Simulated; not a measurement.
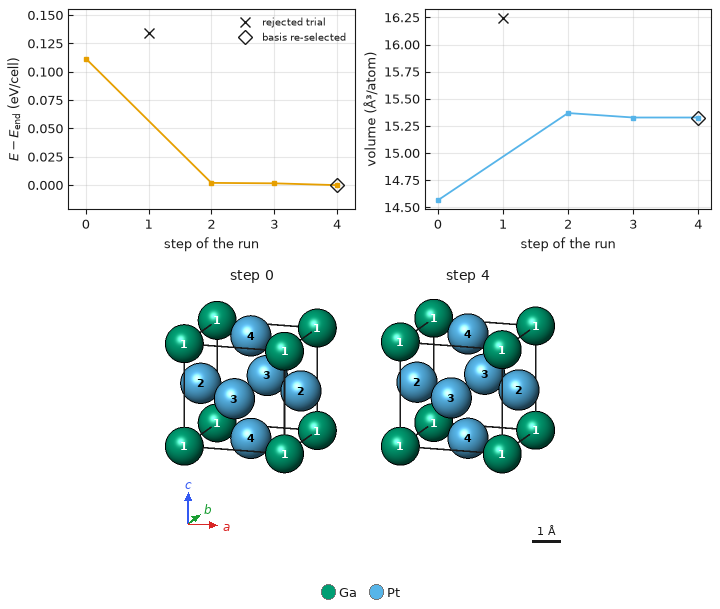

First and last geometry of a relaxation of solid GaPt₃ (a generated structure, set up in Pm-3m) (coarse preliminary run), with the history of the run. Style: spheres-only. Shown: the cell of the calculation, slightly off an axis.

The calculation used an electronic-structure code, DFT PBE, scalar-relativistic, plane waves, PAW. Set-up: plane-wave cutoff 420 eV; k-point mesh 4 × 4 × 4; occupations gaussian; smearing width 0.1 eV; no spin polarisation; cell and atoms relaxed; force threshold 0.04 eV/Å; at most 70 steps.

> What do the curves and the structures tell?

It converged. The energy falls by 0.112 eV per cell of the calculation in 2 accepted moves (4 points after the start). All forces vanish by symmetry, so only the cell relaxes. Pressure: 12.30 GPa at the start and −0.02 GPa at the end. The line search rejected the trial step at point 1 of the run, counted from 0. The SCF was repeated once at an unchanged geometry on a basis and grid sized afresh for the cell, which shifted the energy by 1.6 meV per cell of the calculation at most. No atom moves by more than 0.005 Å relative to the cell. Cell: a = b = c 3.877 → 3.943 Å (+1.7 %). Volume +5.2 %. Among the contacts that change: Ga1–Pt2 2.741 → 2.788 Å, Pt2–Pt3 2.741 → 2.788 Å. The space group stays Pm-3m (No. 221).

Limits of the set-up: the k-point mesh may be coarse for a cell with partly filled bands.

The PBE cell relaxation behind this (4 atoms in its input) took 16 s of wall time on one thread of Intel Xeon at 2.5 GHz (Skylake/Cascade Lake), with a peak memory of 0.36 GiB. The command was `dft run input.yaml --threads 1 --pin off --max-ram 2560MiB --backend cpu --events-out ev --progress --plain --runs-dir out`. The host was shared, so the time is rough. The program was a development build.
